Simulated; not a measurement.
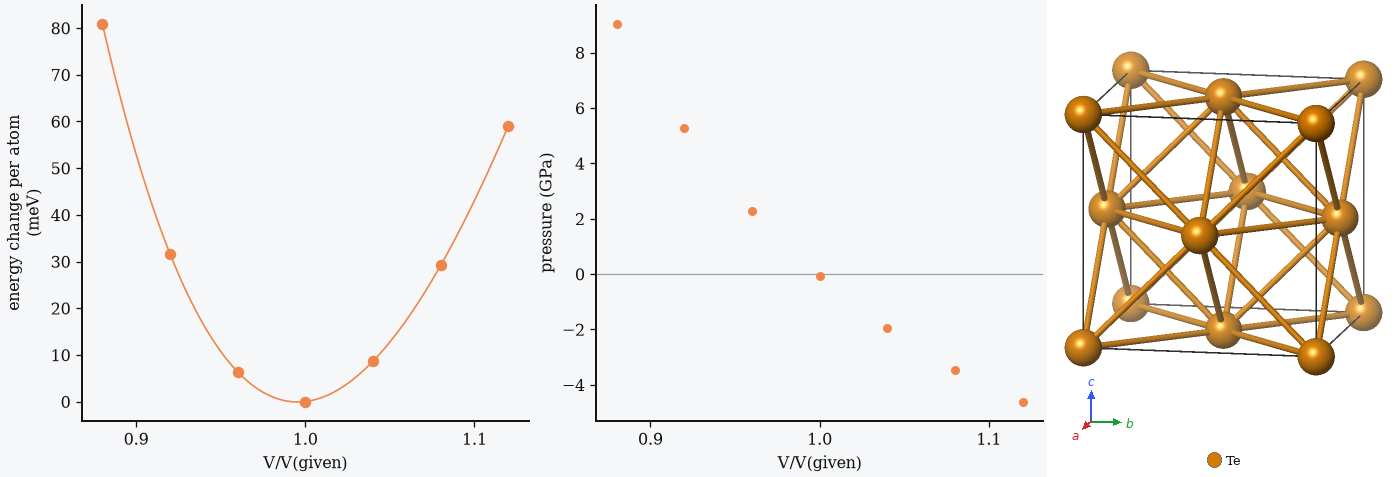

The plot gives the computed energy change per atom and pressure against V/V(given) for Te, space group Fm-3m (No. 225). The conventional cell is drawn beside the plot.

The given structure:
```
Te
1.0
     0.00000    2.42195    2.42195
     2.42195    0.00000    2.42195
     2.42195    2.42195    0.00000
Te
1
Direct
  0.00000 0.00000 0.00000
```

How it was computed, with an electronic-structure code: plane-wave DFT, scalar-relativistic PAW made under PBE with cores redone for the functional, no dispersion; the given relaxed cell is scaled uniformly, energy at zero smearing counts from the unscaled cell, pressure at the given Fermi-Dirac smearing is positive in compression. Level: r2SCAN, no spin polarisation.

wave cutoff 500 eV; smearing width 0.1 eV; k mesh 13×13×13.

V(given) is 28.41 Å³/atom.

### Give the fitted equation-of-state parameters.

A third-order Birch–Murnaghan fit gives V0 = 28.28 Å³/atom, B0 = 53.8 GPa and B′ = 4.8.

### How does the pressure vary with V/V(given)?

It falls from 9.05 GPa at V/V(given) 0.88 to −4.62 GPa at 1.12, and changes sign near 1.00.

Timing: 7 timed runs behind this (r2SCAN equation of state) took 5 to 6.7 s of wall time each (median 6 s), on one thread of Intel Xeon Platinum 8259CL (Skylake/Cascade Lake). The hosts were shared with other jobs. The program was a development build.
